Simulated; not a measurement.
# Run report: GeSi, geometry relaxation

GeSi (P6₃mc, 8 atoms in the cell), computed with DFT, r2SCAN+rVV10, plane waves, PAW, no spin polarisation.

The structure was built on a prototype by a generator. The geometry comes from this level: PBEsol.

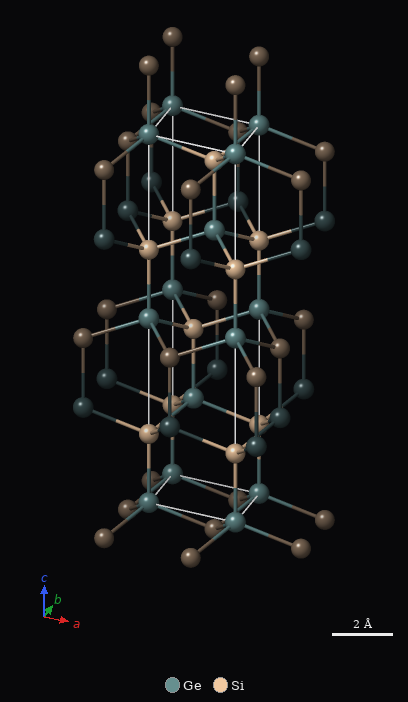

Figure 1. The starting structure (ball-and-stick view of the cell of the calculation, seen slightly off an axis; neighbours outside the cell are drawn fainter). Near neighbours in the crystal (not all of them lie inside the picture): Ge has 4 Si at 2.39 to 2.41 Å; Si has 4 Ge at 2.39 to 2.41 Å.

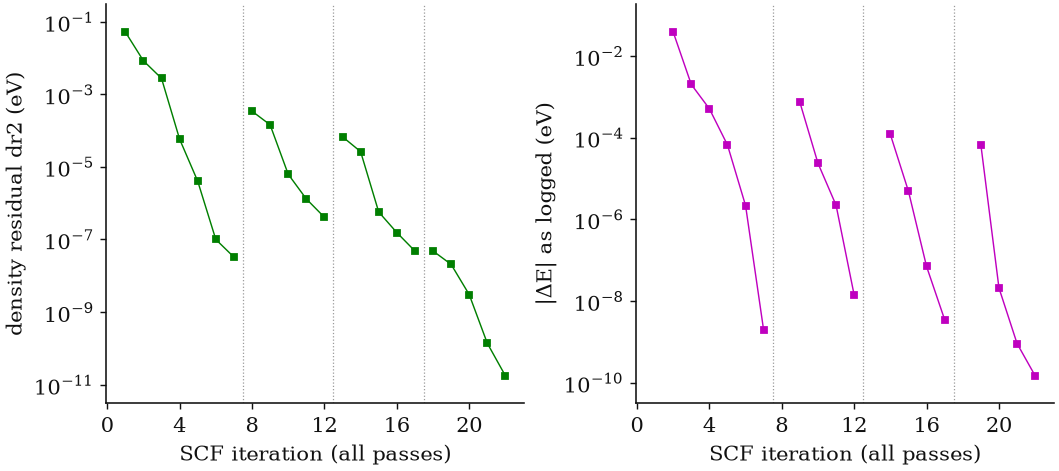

Figure 2. Convergence of the self-consistent field: density residual dr2 and size of the energy change against the SCF iteration. The dotted lines part the SCF passes of the relaxation: geometry steps, rejected trials and re-solves on a re-selected basis. The passes take 7, 5, 5 and 5 iterations.

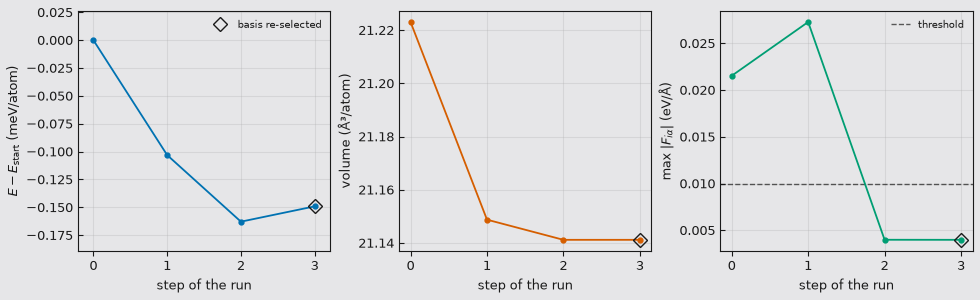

Figure 3. Progress of the relaxation, step by step (the first geometry is step 0 here and step 1 in the log). The atoms keep their places relative to the cell (all moves are under 0.005 Å). The volume changes by −0.4 %, with a = b 3.911 → 3.902 Å (−0.2 %), c 12.818 → 12.824 Å (0.0 %). The space group stays P6_3mc (No. 186). Over 2 geometry steps the energy falls by 0.2 meV per atom. Largest force component: 0.022 eV/Å at the start, 0.004 eV/Å at the end. The pressure goes from −0.34 to −0.01 GPa. A last SCF at the same geometry on a re-selected plane-wave basis shifts the energy by +0.0 meV per atom. (Atoms are counted from 1 in the order of the input.)

These pictures come from the run below.

**Input file**
```yaml
crystal:
  lattice:
    - [3.9108254113, 0.0, 0.0]
    - [-1.9554127057, 3.386874156, 0.0]
    - [0.0, 0.0, 12.8183066734]
  atoms:
    - { symbol: Ge, position: [0.0, 0.0, 0.0004504686] }
    - { symbol: Ge, position: [0.3333333333, 0.6666666667, 0.2495400848] }
    - { symbol: Ge, position: [0.0, 0.0, 0.5004504686] }
    - { symbol: Ge, position: [0.6666666667, 0.3333333333, 0.7495400848] }
    - { symbol: Si, position: [0.0, 0.0, 0.1871019702] }
    - { symbol: Si, position: [0.3333333333, 0.6666666667, 0.4379074764] }
    - { symbol: Si, position: [0.0, 0.0, 0.6871019702] }
    - { symbol: Si, position: [0.6666666667, 0.3333333333, 0.9379074764] }
kpoints:
  mp_grid: { grid: [12, 12, 2] }
hamiltonian:
  xc: r2scan
  dispersion: rvv10
scf:
  occupations: { method: fermi_dirac, width: 0.03 }
relax:
  f_tol: 0.01
  cell: {}
  max_steps: 120
```

Run as:
```bash
dft run input.yaml --threads 4 --pin off --max-ram 4608MiB --backend cpu --events-out ev --progress --plain --runs-dir out
```

**What the program printed**
```
Engine: dft, aarch64-unknown-linux-gnu
Pseudopotentials: kind: paw
Pseudopotential: Ge, paw, valence charge 14, recommended cutoff 500 eV (meta_gga), Ge.paw
Pseudopotential: Si, paw, valence charge 4, recommended cutoff 500 eV (meta_gga), Si.paw
Functional definition: r2SCAN+rVV10
  parameter k0 = 0.174
  parameter k1 = 0.065
  parameter a1 = 4.9479
  exchange = r2scan_x(k0 = k0, k1 = k1, a1 = a1)
  correlation = r2scan_c + rvv10(11.95, 0.0093)
Crystal: 8 atoms, lattice volume = 169.785 Å³
Basis set: ecut = 500 eV, 4325 PW (Γ), exchange–correlation on 128×128×432 points (64 copies of the dense FFT grid, shifted against one another)
Bands: 44, of which v1, the nominal top of the filled ones, is band 36 counted from 1 (35 counted from 0)
Symmetry: 12 space group operations
Space group: P63mc (ITA 186), of the structure as read, at distance tolerance 5.5e-5 Å
k-points: 38 of 288
Non-local potential: Ge, projectors of the file, l = 0: 2, l = 1: 2, l = 2: 3, l = 3: 1
Non-local potential: Si, projectors of the file, l = 0: 2, l = 1: 2, l = 2: 2
PAW form: soft (Blöchl's): semilocal exchange-correlation on the pseudo side does not see the compensation charge
rVV10 density: all electrons in the spheres
PAW frozen core: Ge, regenerated for the run's functional (the file was generated under x = pbe(κ = 0.804, μ = 0.2195149727645171), c = pbe(β = 0.06672455060314922))
PAW frozen core: Si, regenerated for the run's functional (the file was generated under x = pbe(κ = 0.804, μ = 0.2195149727645171), c = pbe(β = 0.06672455060314922))
PAW one-centre angular grid: Ge, 590 points (default); XC on 160 Gauss nodes
PAW one-centre angular grid: Si, 302 points (default); XC on 160 Gauss nodes
Initial density: superposition of atomic densities (neutral atoms: chi_scale 0, normalization atom), corrected by the library's trained network
Initial wavefunctions: pseudopotential atomic-orbital guess
Functional: x = r2scan, c = r2scan + rvv10(b = 11.95, C = 0.0093); τ floored in thin density (d = 2e-4 eV/Å³)
SCF iter   1: F=—  HF=-19760.974056 eV  |F-HF|=—  |Δ(HF+E_count)|=         —  Δρ=5.58e-3  dr2=5.22e-2  dr2_τ=3.13e-2  ethr=1.77e-3  ⟨swp⟩=7.1  Hψ=6891  notcnv=0  defer=2
preconditioner: auto → Resta (q_TF=auto, 2.365 Å⁻¹)  ε∞=4.5  [insulator: Δε(μ)=0.704 eV  Ē_g=8.614 eV  σ=0.030 eV  W_gap=1.00  n_scr=38 (ndim 8)  ℏωp=16.1 eV  f_vac=0.009  D(μ)=0.00/eV (n_scr^D=0)  ε∞_Penn≈4.5]
SCF iter   2: F=—  HF=-19761.012631 eV  |F-HF|=—  |Δ(HF+E_count)|=   3.86e-2  Δρ=2.09e-3  dr2=8.39e-3  dr2_τ=8.86e-5  ethr=7.25e-5  ⟨swp⟩=3.0  Hψ=3707  notcnv=0  defer=98
SCF iter   3: F=—  HF=-19761.010636 eV  |F-HF|=—  |Δ(HF+E_count)|=   2.00e-3  Δρ=1.31e-3  dr2=2.75e-3  dr2_τ=2.15e-5  ethr=1.16e-5  ⟨swp⟩=2.0  Hψ=2302  notcnv=0  defer=60
automatic band count: iteration 3 solves 43 bands in place of 44: the levels show a gap, and the empty bands left out lie too high to hold charge; the band table lists the bands solved (type scf.n_extra_bands for more)
SCF iter   4: F=—  HF=-19761.010127 eV  |F-HF|=—  |Δ(HF+E_count)|=   5.08e-4  Δρ=2.18e-4  dr2=5.81e-5  dr2_τ=5.30e-7  ethr=3.82e-6  ⟨swp⟩=2.0  Hψ=2173  notcnv=0  defer=60
SCF iter   5: F=—  HF=-19761.010061 eV  |F-HF|=—  |Δ(HF+E_count)|=   6.59e-5  Δρ=4.75e-5  dr2=4.04e-6  dr2_τ=3.94e-8  ethr=8.07e-8  ⟨swp⟩=2.0  Hψ=2931  notcnv=0  defer=60
SCF iter   6: F=—  HF=-19761.010059 eV  |F-HF|=—  |Δ(HF+E_count)|=   2.16e-6  Δρ=8.24e-6  dr2=1.00e-7  dr2_τ=1.30e-9  ethr=5.61e-9  ⟨swp⟩=2.0  Hψ=2942  notcnv=0  defer=60
SCF iter   7: F=-19761.010059 eV  HF=-19761.010059 eV  |F-HF|=8.01e-8  |Δ(HF+E_count)|=   1.90e-9  Δρ=4.75e-6  dr2=3.27e-8  dr2_τ=3.94e-10  ethr=1.39e-10  ⟨swp⟩=4.0  Hψ=5778  notcnv=0
SCF 1 converged in 7 iterations: F = -19761.010059 eV  dr2 = 3.27e-8
  greatest PAW one-centre occupation: 0.998 electrons in one spin orbital (limit 2), on the Ge atom at site 2 (counted from 0), in its partial waves of l = 2
relax step   1: F+E_penalty+E_count = -19761.01005915 eV  Δ(F+E_penalty+E_count) = +0.000e0 eV  max|allowed force component| = 2.152e-2 eV/Å  Δτ_max = 0.0000 Å  P = -0.343 GPa  Ω = 169.785 Å³  (7 SCF iters, dr2 threshold 1.00e-7 eV, accepted)
Crystal: 8 atoms, lattice volume = 169.190 Å³
Basis set: ecut = 500 eV, 4277 PW (Γ), exchange–correlation on 128×128×432 points (64 copies of the dense FFT grid, shifted against one another)
rVV10 density: all electrons in the spheres
Initial density: handed on by an earlier stage of this run
Initial wavefunctions: those handed on with the density
iter 1 solved again at ethr=4.26e-7 eV; its pass at ethr=3.10e-3 eV (dr2=3.07e-4 eV) is discarded
SCF iter   1: F=—  HF=-19761.010179 eV  |F-HF|=—  |Δ(HF+E_count)|=         —  Δρ=4.43e-4  dr2=3.43e-4  dr2_τ=2.90e-4  ethr=4.26e-7  ⟨swp⟩=2.2  Hψ=7809  notcnv=0
automatic band count: iteration 1 solves 43 bands in place of 44: the levels show a gap, and the empty bands left out lie too high to hold charge; the band table lists the bands solved (type scf.n_extra_bands for more)
preconditioner: auto → Resta (q_TF=auto, 2.366 Å⁻¹)  ε∞=4.7  [insulator: Δε(μ)=0.713 eV  Ē_g=8.435 eV  σ=0.030 eV  W_gap=1.00  n_scr=38 (ndim 8)  ℏωp=16.1 eV  f_vac=0.007  D(μ)=0.00/eV (n_scr^D=0)  ε∞_Penn≈4.7]
SCF iter   2: F=—  HF=-19761.010910 eV  |F-HF|=—  |Δ(HF+E_count)|=   7.31e-4  Δρ=2.78e-4  dr2=1.44e-4  dr2_τ=3.25e-7  ethr=4.26e-7  ⟨swp⟩=2.0  Hψ=2242  notcnv=0
SCF iter   3: F=—  HF=-19761.010886 eV  |F-HF|=—  |Δ(HF+E_count)|=   2.35e-5  Δρ=5.29e-5  dr2=6.27e-6  dr2_τ=1.50e-7  ethr=2.00e-7  ⟨swp⟩=2.0  Hψ=2237  notcnv=0
SCF iter   4: F=—  HF=-19761.010884 eV  |F-HF|=—  |Δ(HF+E_count)|=   2.20e-6  Δρ=2.88e-5  dr2=1.31e-6  dr2_τ=1.15e-8  ethr=8.71e-9  ⟨swp⟩=2.0  Hψ=3002  notcnv=0
SCF iter   5: F=-19761.010884 eV  HF=-19761.010884 eV  |F-HF|=3.74e-8  |Δ(HF+E_count)|=   1.39e-8  Δρ=1.38e-5  dr2=4.09e-7  dr2_τ=2.50e-9  ethr=7.45e-10  ⟨swp⟩=4.0  Hψ=5117  notcnv=0
SCF 2 converged in 5 iterations: F = -19761.010884 eV  dr2 = 4.09e-7
relax step   2: F+E_penalty+E_count = -19761.01088419 eV  Δ(F+E_penalty+E_count) = -8.250e-4 eV  max|allowed force component| = 2.728e-2 eV/Å  Δτ_max = 0.0039 Å  P = -0.048 GPa  Ω = 169.190 Å³  energy of the carried Pulay correction = +1.115e-4 eV  (5 SCF iters, dr2 threshold 5.37e-7 eV, accepted)
Crystal: 8 atoms, lattice volume = 169.129 Å³
rVV10 density: all electrons in the spheres
iter 1 solved again at ethr=7.96e-8 eV; its pass at ethr=3.10e-3 eV (dr2=5.73e-5 eV) is discarded
SCF iter   1: F=—  HF=-19761.011248 eV  |F-HF|=—  |Δ(HF+E_count)|=         —  Δρ=2.08e-4  dr2=6.75e-5  dr2_τ=5.75e-5  ethr=7.96e-8  ⟨swp⟩=2.4  Hψ=7617  notcnv=0
automatic band count: iteration 1 solves 43 bands in place of 44: the levels show a gap, and the empty bands left out lie too high to hold charge; the band table lists the bands solved (type scf.n_extra_bands for more)
preconditioner: auto → Resta (q_TF=auto, 2.366 Å⁻¹)  ε∞=4.7  [insulator: Δε(μ)=0.713 eV  Ē_g=8.436 eV  σ=0.030 eV  W_gap=1.00  n_scr=38 (ndim 8)  ℏωp=16.2 eV  f_vac=0.008  D(μ)=0.00/eV (n_scr^D=0)  ε∞_Penn≈4.7]
SCF iter   2: F=—  HF=-19761.011367 eV  |F-HF|=—  |Δ(HF+E_count)|=   1.19e-4  Δρ=1.26e-4  dr2=2.63e-5  dr2_τ=5.35e-8  ethr=7.96e-8  ⟨swp⟩=2.0  Hψ=2242  notcnv=0
SCF iter   3: F=—  HF=-19761.011363 eV  |F-HF|=—  |Δ(HF+E_count)|=   4.83e-6  Δρ=1.78e-5  dr2=5.72e-7  dr2_τ=1.98e-8  ethr=3.66e-8  ⟨swp⟩=2.0  Hψ=2229  notcnv=0
SCF iter   4: F=—  HF=-19761.011362 eV  |F-HF|=—  |Δ(HF+E_count)|=   6.95e-8  Δρ=9.42e-6  dr2=1.55e-7  dr2_τ=1.08e-9  ethr=2.13e-10  ⟨swp⟩=4.2  Hψ=5779  notcnv=0
SCF iter   5: F=-19761.011362 eV  HF=-19761.011363 eV  |F-HF|=8.11e-9  |Δ(HF+E_count)|=   3.46e-9  Δρ=4.77e-6  dr2=4.81e-8  dr2_τ=2.79e-10  ethr=2.13e-10  ⟨swp⟩=4.0  Hψ=5060  notcnv=0
SCF 3 converged in 5 iterations: F = -19761.011362 eV  dr2 = 4.81e-8
relax step   3: F+E_penalty+E_count = -19761.01136249 eV  Δ(F+E_penalty+E_count) = -4.783e-4 eV  max|allowed force component| = 3.984e-3 eV/Å  Δτ_max = 0.0019 Å  P = -0.014 GPa  Ω = 169.129 Å³  energy of the carried Pulay correction = +1.229e-4 eV  (5 SCF iters, dr2 threshold 1.53e-7 eV, accepted)
rVV10 density: all electrons in the spheres
Initial wavefunctions: pseudopotential atomic-orbital guess (no wavefunctions were taken with the density)
iter 1 solved again at ethr=3.86e-7 eV; its pass at ethr=3.10e-3 eV (dr2=2.78e-4 eV) is discarded
SCF iter   1: F=—  HF=-19761.011318 eV  |F-HF|=—  |Δ(HF+E_count)|=         —  Δρ=6.25e-6  dr2=4.82e-8  dr2_τ=1.16e-8  ethr=3.86e-7  ⟨swp⟩=3.3  Hψ=11198  notcnv=0
eigensolver tolerance schedule: the retry pair's looser diagonalisation over-reported the residual by 5773.13 of it (diagonalisation noise at 2.56 of the residual, at the tolerance the schedule requests for it); recorded, not acted on — ethr = c·dr2/N_el stays at c = 1.0e-1
preconditioner: auto → Resta (q_TF=auto, 2.366 Å⁻¹)  ε∞=4.5  [insulator: Δε(μ)=0.715 eV  Ē_g=8.615 eV  σ=0.030 eV  W_gap=1.00  n_scr=38 (ndim 8)  ℏωp=16.2 eV  f_vac=0.008  D(μ)=0.00/eV (n_scr^D=0)  ε∞_Penn≈4.5]
SCF iter   2: F=—  HF=-19761.011252 eV  |F-HF|=—  |Δ(HF+E_count)|=   6.64e-5  Δρ=3.69e-6  dr2=2.06e-8  dr2_τ=1.02e-9  ethr=6.69e-11  ⟨swp⟩=2.8  Hψ=3579  notcnv=0
SCF iter   3: F=—  HF=-19761.011252 eV  |F-HF|=—  |Δ(HF+E_count)|=   2.07e-8  Δρ=1.10e-6  dr2=3.03e-9  dr2_τ=3.88e-11  ethr=2.87e-11  ⟨swp⟩=2.3  Hψ=2259  notcnv=0
SCF iter   4: F=—  HF=-19761.011252 eV  |F-HF|=—  |Δ(HF+E_count)|=  9.02e-10  Δρ=2.71e-7  dr2=1.38e-10  dr2_τ=4.48e-12  ethr=4.21e-12  ⟨swp⟩=2.4  Hψ=2375  notcnv=0
SCF iter   5: F=-19761.011252 eV  HF=-19761.011252 eV  |F-HF|=5.09e-11  |Δ(HF+E_count)|=  1.46e-10  Δρ=1.16e-7  dr2=1.75e-11  dr2_τ=2.74e-13  ethr=1.00e-12  ⟨swp⟩=4.0  Hψ=5190  notcnv=0
SCF 4 converged in 5 iterations: F = -19761.011252 eV  dr2 = 1.75e-11
relax step   4: F+E_penalty+E_count = -19761.01125165 eV  Δ(F+E_penalty+E_count) = +1.108e-4 eV  max|allowed force component| = 3.977e-3 eV/Å  Δτ_max = 0.0000 Å  P = -0.014 GPa  Ω = 169.129 Å³  stress off target by 1.90e-2 GPa  SCF on the basis re-selected at this cell (its energy is not comparable with the rows above)  (5 SCF iters)
basis re-selected at this cell: Δ(F+E_penalty+E_count) = +1.108e-4 eV, ΔP = -0.000 GPa vs the last step (what re-selecting the basis moved, of the pressure what is left beyond the Pulay correction that the steps carried, after the strain that the cell walked since its last selection, with what the two solves' SCF thresholds leave and, on support functions, any second-order correction that the steps lacked; it is no measure of the basis error at this ecutwfc). This SCF's stress stands 1.90e-2 GPa from its target on what of the cell is left free (relax.cell.stress_tol is 5.00e-2 GPa) and its largest allowed force component is 3.98e-3 eV/Å (relax.f_tol is 1.00e-2 eV/Å): within both
SCF converged after 5 iterations
Free energy (F): -19761.011252 eV
Harris-Foulkes:  -19761.011252 eV  (|F-HF|=5.09e-11)
Internal energy: -19761.011251 eV  (E = F + TS)
E sigma→0 (E₀):  -19761.011252 eV
Entropy (-TS):   -0.000000 eV (-0.000 meV/atom)
Fermi energy:    7.875677 eV
--- Per-component energies (eV) ---
  E_band       = -640.620048
  E_kinetic    = 606.526937
  E_local      = -10583.783341  (includes V_loc(G=0)·N_el)
  E_nonlocal   = 1781.255719
  E_hartree    = 4659.225333
  E_xc         = -476.321897
  E_vxc        = -470.030862  (∫ρ·V_xc dr)
  E_paw        = -10216.044383  (= ΣΔE_a)
  E_vpaw       = -1316.070421  (= ΣTr[D̂ρ^β])
  E_aug_tail   = 0.000178  (compensation charges beyond the density's cutoff)
  E_vtau       = 23.031143  (kinetic-family band-sum trace: ∫τ·v_τ [+ j·A + Jᵃ·Aᵃ] dr)
  E_ewald      = -5527.221001
  E_core_change = -4.648795  (= ΣΔE_core)
  E_smearing   = -0.000000  (= −TS)
  E_closure    = -0.000000  (closes the sum)
  Σ components = -19761.011252   (vs F -19761.011252, Δ=0.00e0)
--- Forces (eV/Å), atoms counted from 1 ---
  atom   1  Ge    -0.00000000     0.00000000    -0.00276810
  atom   2  Ge    -0.00000000     0.00000000    -0.00397650
  atom   3  Ge     0.00000000    -0.00000000    -0.00276810
  atom   4  Ge     0.00000000    -0.00000000    -0.00397650
  atom   5  Si     0.00000000    -0.00000000     0.00288358
  atom   6  Si    -0.00000000     0.00000000     0.00386241
  atom   7  Si    -0.00000000     0.00000000     0.00288358
  atom   8  Si     0.00000000    -0.00000000     0.00386241
  max |Σ_I F_I| component: 2.77e-6 eV/Å
--- Stress (GPa, compression-positive) ---
       -0.019025      -0.000000      -0.000000
       -0.000000      -0.019025      -0.000000
       -0.000000      -0.000000      -0.004778
  P = ⅓ Tr σ = -0.0143 GPa (-0.143 kbar)
--- Relaxed structure (3 steps of the walk, 3 accepted, 1 SCFs on fresh bases) ---
  F+E_penalty+E_count = -19761.01125165 eV   max|allowed force component| = 3.977e-3 eV/Å   (the final SCF, on the basis selected at the relaxed cell)
  cell:  # Å, volume = 169.1294 Å³
    - [3.9023442507279302, 2.8804923836411523e-11, 0.0]
    - [-1.9511721253889107, 3.3795292554281358, 0.0]
    - [0.0, 0.0, 12.824404405529483]
  atoms:
    - { symbol: Ge, position: [-1.6238242899297525e-34, -1.1846776306334658e-35, 0.0006071355808774097] }
    - { symbol: Ge, position: [0.3333333333333333, 0.6666666666666669, 0.24967048398078093] }
    - { symbol: Ge, position: [1.2107742862285355e-34, -6.871130258580042e-35, 0.5006071355808775] }
    - { symbol: Ge, position: [0.6666666666666667, 0.33333333333333337, 0.749670483980781] }
    - { symbol: Si, position: [2.27188079230061e-34, 4.5017749967394625e-35, 0.1869450263840803] }
    - { symbol: Si, position: [0.3333333333333333, 0.6666666666666669, 0.4377773540542616] }
    - { symbol: Si, position: [-3.6433008132630083e-35, -3.080161839975808e-35, 0.6869450263840803] }
    - { symbol: Si, position: [0.6666666666666667, 0.33333333333333337, 0.9377773540542619] }
```

**Trajectory as extended XYZ (Å, eV, eV/Å), 4 frames, from step=1 to step=4**
```
8
Lattice="3.9108 0.0000 0.0000 -1.9554 3.3869 0.0000 0.0000 0.0000 12.8183" Properties=species:S:1:pos:R:3:forces:R:3 step=1 energy=-19761.01006 pressure_GPa=-0.34
Ge    0.0000    0.0000    0.0058    0.0000   0.0000   0.0215
Ge    0.0000    2.2579    3.1987    0.0000   0.0000   0.0107
Ge    0.0000    0.0000    6.4149    0.0000   0.0000   0.0215
Ge    1.9554    1.1290    9.6078    0.0000   0.0000   0.0107
Si    0.0000    0.0000    2.3983    0.0000   0.0000  -0.0215
Si    0.0000    2.2579    5.6132    0.0000   0.0000  -0.0107
Si    0.0000    0.0000    8.8075    0.0000   0.0000  -0.0215
Si    1.9554    1.1290   12.0224    0.0000   0.0000  -0.0107
8
Lattice="3.8996 0.0000 0.0000 -1.9498 3.3772 0.0000 0.0000 0.0000 12.8470" Properties=species:S:1:pos:R:3:forces:R:3 step=2 energy=-19761.01088 pressure_GPa=-0.05
Ge    0.0000    0.0000    0.0097    0.0000   0.0000  -0.0272
Ge    0.0000    2.2514    3.2093    0.0000   0.0000  -0.0230
Ge    0.0000    0.0000    6.4332    0.0000   0.0000  -0.0272
Ge    1.9498    1.1257    9.6327    0.0000   0.0000  -0.0230
Si    0.0000    0.0000    2.3998    0.0000   0.0000   0.0272
Si    0.0000    2.2514    5.6224    0.0000   0.0000   0.0233
Si    0.0000    0.0000    8.8233    0.0000   0.0000   0.0272
Si    1.9498    1.1257   12.0458    0.0000   0.0000   0.0233
8
Lattice="3.9023 0.0000 0.0000 -1.9512 3.3795 0.0000 0.0000 0.0000 12.8244" Properties=species:S:1:pos:R:3:forces:R:3 step=3 energy=-19761.01136 pressure_GPa=-0.01
Ge    0.0000    0.0000    0.0078    0.0000   0.0000  -0.0028
Ge    0.0000    2.2530    3.2019    0.0000   0.0000  -0.0040
Ge    0.0000    0.0000    6.4200    0.0000   0.0000  -0.0028
Ge    1.9512    1.1265    9.6141    0.0000   0.0000  -0.0040
Si    0.0000    0.0000    2.3975    0.0000   0.0000   0.0029
Si    0.0000    2.2530    5.6142    0.0000   0.0000   0.0039
Si    0.0000    0.0000    8.8097    0.0000   0.0000   0.0029
Si    1.9512    1.1265   12.0264    0.0000   0.0000   0.0039
8
Lattice="3.9023 0.0000 0.0000 -1.9512 3.3795 0.0000 0.0000 0.0000 12.8244" Properties=species:S:1:pos:R:3:forces:R:3 step=4 energy=-19761.01125 pressure_GPa=-0.01
Ge    0.0000    0.0000    0.0078    0.0000   0.0000  -0.0028
Ge    0.0000    2.2530    3.2019    0.0000   0.0000  -0.0040
Ge    0.0000    0.0000    6.4200    0.0000   0.0000  -0.0028
Ge    1.9512    1.1265    9.6141    0.0000   0.0000  -0.0040
Si    0.0000    0.0000    2.3975    0.0000   0.0000   0.0029
Si    0.0000    2.2530    5.6142    0.0000   0.0000   0.0039
Si    0.0000    0.0000    8.8097    0.0000   0.0000   0.0029
Si    1.9512    1.1265   12.0264    0.0000   0.0000   0.0039
```

**Summary**

| quantity | value |
| --- | --- |
| outcome | converged |
| space group (tolerance 0.01 Å) | P6₃mc (186) |
| electrons treated | 72 |
| free energy | −19761.0113 eV |
| Fermi energy | 7.876 eV |
| pressure | −0.01 GPa |
| final volume | 169.13 Å³ |
| largest force (length of the vector) at the end | 0.004 eV/Å |
| final cell | a = 3.902 Å, b = 3.902 Å, c = 12.824 Å, α = 90.00°, β = 90.00°, γ = 120.00° |
| hardware | 4 threads of Arm Neoverse V1, 24 GiB of memory available, shared host |
| wall time | 51 s (CPU time 3.3 min) |
| peak memory | 1 GiB |
